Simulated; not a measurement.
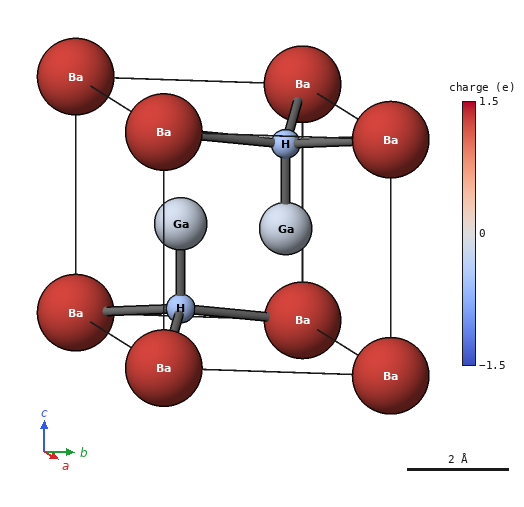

The crystal in a ball-and-stick representation, seen slightly off an axis. The edges of the simulation cell are marked. The atoms of this BaGa₂H₂ cell are coloured by their Bader charge.

Calculation details: unnamed code, DFT, PAW plane waves, PBEsol; a 420 eV plane-wave basis, k-points on a 9×9×7 grid, Fermi-Dirac smearing of 0.1 eV, no spin polarisation.

Which atoms are positive and which negative?

Answer. Most positive: Ba; most negative: H. Charges: about Ba +1.3 e; Ga -0.1 e; H -0.5 e.

Where the cell comes from: a generated cell, made by putting these elements into a known structure type (the compound may or may not exist in this form). No relaxation was applied. A calculation with the program used it as input.

Cost: the run behind this (5 atoms in its input) took 63 s of wall time on one thread (processor not recorded). The program was a development build.
